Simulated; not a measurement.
Consider AlCu.

Input file:

```
crystal:
  lattice:
    - [-3.935189, 3.721263, -3.938129]
    - [4.023329, 3.896587, 4.025313]
    - [3.602037, -3.808447, -3.692161]
  atoms:
    - { symbol: Al, position: [0.2568437666, 0.9946555232, 0.752402682] }
    - { symbol: Al, position: [0.9971886607, 0.259651918, 0.7520640729] }
    - { symbol: Al, position: [0.4992030576, 0.9984751475, 0.4961608629] }
    - { symbol: Al, position: [0.2497910066, 0.2502094221, 0.4989258548] }
    - { symbol: Al, position: [0.0023801665, 0.5016586868, 0.5021126] }
    - { symbol: Al, position: [0.5046115686, 0.2414654418, 0.2461627438] }
    - { symbol: Al, position: [0.7504676042, 0.7500420115, 0.4992672582] }
    - { symbol: Al, position: [0.24413835, 0.5063166541, 0.245817312] }
    - { symbol: Cu, position: [0.7465336937, 0.5009518869, 0.7458154576] }
    - { symbol: Cu, position: [0.4999659172, 0.7470852999, 0.746873411] }
    - { symbol: Cu, position: [0.7527123291, 0.9985239995, 0.2510716037] }
    - { symbol: Cu, position: [0.0030659282, 0.0033517803, 0.9991420028] }
    - { symbol: Cu, position: [0.0005577416, 0.7543314712, 0.2522565175] }
    - { symbol: Cu, position: [0.7502986857, 0.2508189641, 0.998992343] }
    - { symbol: Cu, position: [0.4980905272, 0.4977411006, 0.9989488579] }
    - { symbol: Cu, position: [0.2476522929, 0.7506773452, 0.9989384526] }
basis:
  ecutwfc: 420
kpoints:
  mp_grid: { grid: [6, 6, 7] }
hamiltonian:
  xc: pbe
scf:
  occupations: { method: gaussian, width: 0.1 }
  n_extra_bands: 8
output:
  forces: true
  stress: true
  eigenvalues: true
  populations: true
  dos:
    method: { smearing: { sigma: 0.1, scheme: gaussian } }
    projected: true
    de: 0.02
  write_density: true
  write_potential: true
  elf: true
  volumetric_format: npy
```

Run with:

```sh
dft run input.yaml --threads 4 --pin off --max-ram 9216MiB --backend cpu --events-out ev --progress --plain --runs-dir out
```

Below, planes, directions and counts refer to the standardised cell (a = 7.62 Å, b = 10.32 Å, c = 6.70 Å, α = 89.96°, β = 122.83°, γ = 90.01°).

Space group P1; a generated structure, not necessarily the stable one; computed without spin polarisation.

The calculation used DFT PBE, scalar-relativistic, plane waves, PAW.

### What will maps of the valence pseudo-density and electron localisation function show?

Al–Al (2.55 Å): ρ at the midpoint is about 0.27 e/Å³; the ELF peaks at about 0.75 between the atoms.
Al–Cu (2.58 Å): the density is about 0.29 e/Å³ at the midpoint; the ELF peaks at about 0.65 between the atoms.
Cu–Cu (2.61 Å): ρ is about 0.24 e/Å³ halfway; the ELF is about 0.25 at the midpoint; no shared electron pair shows on this line.

### Does the calculation make it a metal, or give it a gap?

It has no gap at the Fermi level at this level of theory.

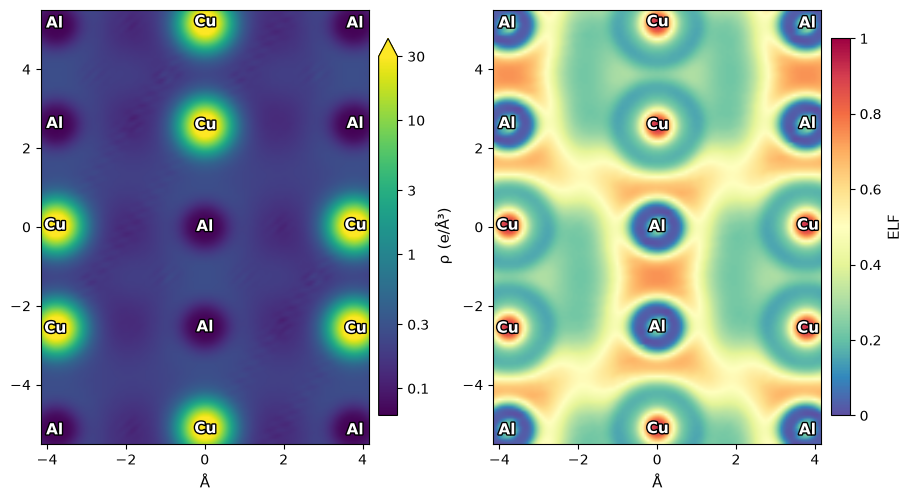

Computed valence pseudo-density and electron localisation function on the (001) plane of the standardised cell, in this order. 

In a PAW calculation such maps are meaningful between the atoms, not at the nuclei.

Run time: a run of the PBE single point behind this (16 atoms in its input) took 2.5 min (wall time) on 4 threads of Arm Neoverse V1, with a peak memory of 2.1 GiB. The host was shared, so the time is rough. The program was a development build.
